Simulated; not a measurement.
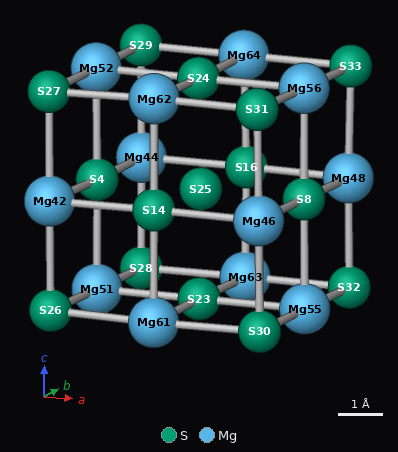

Starting structure of a defect cell of composition S33Mg31 (cell charge −1). A ball-and-stick model of the atoms within 5.0 Å of the atom that moves most (axes of the cell of the calculation (origin shifted)), seen slightly off an axis.

Method: DFT, PBEsol, PAW, plane waves.

(plane-wave cutoff 420 eV; k-point mesh 1 × 1 × 1; mesh shifted by (0.25, 0.25, 0.25); collinear spin; atoms relaxed in a fixed cell; force threshold 0.03 eV/Å; at most 80 steps)

```xyz
64
Lattice="10.3640 0.0000 0.0000 0.0000 10.3640 0.0000 0.0000 0.0000 10.3640" Properties=species:S:1:pos:R:3 pbc="T T T"
S     2.5849   10.3497    0.0248
S     2.5595   10.3578    5.1912
S     2.6309    5.1934   10.3346
S     2.6189    5.2038    5.1725
S     7.7705   10.3506    0.0154
S     7.7728    0.0031    5.1751
S     7.8055    5.1638   10.3414
S     7.7701    5.1938    5.1686
S     0.0015    2.5902   10.3563
S     0.0131    2.6084    5.1983
S    10.3370    7.7751    0.0113
S     0.0134    7.8039    5.1947
S     5.1849    2.5943    0.0183
S     5.1692    2.5895    5.2018
S     5.1811    7.7883   10.3628
S     5.1933    7.8197    5.1703
S    10.3561   10.3408    2.5758
S     0.0314   10.3447    7.7810
S    10.3267    5.1751    2.6268
S    10.3570    5.1683    7.7381
S     5.1901    0.0021    2.5898
S     5.2013   10.3207    7.7707
S     5.1620    5.1936    2.6087
S     5.1588    5.1683    7.7612
S     5.1960    5.2066    5.1774
S     2.5866    2.6144    2.6280
S     2.5682    2.5686    7.7490
S     2.5921    7.7812    2.5964
S     2.6051    7.7410    7.8041
S     7.7705    2.6569    2.5780
S     7.7308    2.6124    7.7666
S     7.7788    7.7594    2.5951
S     7.8102    7.7754    7.7608
Mg   10.3479   10.3600    0.0201
Mg   10.3611   10.3581    5.1865
Mg   10.3581    5.1786   10.3540
Mg   10.3233    5.2041    5.1739
Mg    5.1892    0.0142   10.3151
Mg    5.2006   10.3405    5.1772
Mg    5.1998    5.2045    0.0191
Mg    2.5880    2.6088    0.0166
Mg    2.5832    2.5660    5.1933
Mg    2.6038    7.7611   10.3399
Mg    2.5962    7.7819    5.1786
Mg    7.7698    2.5953    0.0147
Mg    7.7815    2.5799    5.1805
Mg    7.7775    7.7842   10.3591
Mg    7.7576    7.7540    5.1510
Mg    2.5691   10.3469    2.6017
Mg    2.6065   10.3567    7.7532
Mg    2.6335    5.1558    2.6238
Mg    2.5958    5.2015    7.7776
Mg    7.7560   10.3199    2.5825
Mg    7.8120   10.3590    7.7673
Mg    7.7868    5.1965    2.6014
Mg    7.7732    5.1929    7.7503
Mg   10.3546    2.5750    2.6052
Mg    0.0369    2.6010    7.7988
Mg    0.0065    7.7793    2.6276
Mg    0.0085    7.8107    7.7682
Mg    5.1725    2.5677    2.5803
Mg    5.1551    2.6327    7.7901
Mg    5.1843    7.7666    2.6096
Mg    5.1629    7.7446    7.7844
```

**Predict the outcome.**

The atom that moves furthest is S25 (1.42 Å along [−2 0 −1]). Largest moves by element: S 1.42 Å, Mg 0.26 Å. The lattice vectors keep their values. Among the contacts that change: S8–S25 2.574 → 3.861 Å, S25–Mg51 3.618 → 2.412 Å, S24–S25 2.584 → 3.564 Å, S25–Mg44 3.659 → 2.968 Å. New near contacts form, among them: S25–Mg44 (3.66 → 2.97 Å), S25–Mg51 (3.62 → 2.41 Å), S4–S25 (2.58 → 2.08 Å). The energy falls by 1.920 eV per cell of the calculation in 19 geometry steps. Largest force component: 1 eV/Å at the start, 0.011 eV/Å at the end. The program noted that the starting moments weren't kept.

The end point in the same view:

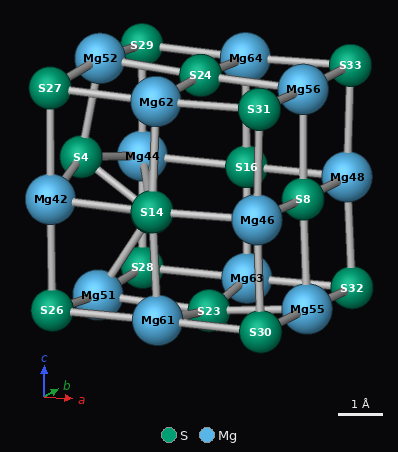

Limits of the set-up: the cell is charged, on a uniform background, and energies carry no finite-size correction.

The PBEsol relaxation behind this (64 atoms in its input) took 15 s of wall time on one NVIDIA GB200 GPU, with 8 threads of Arm Neoverse V2. The command was `dft run in.yaml --threads 8 --pin off --max-ram 118750MiB --runs-dir r --events-out ev --progress --plain --backend cuda --devices 0, --max-vram 170GiB`. The host was shared, and the program was a development build.
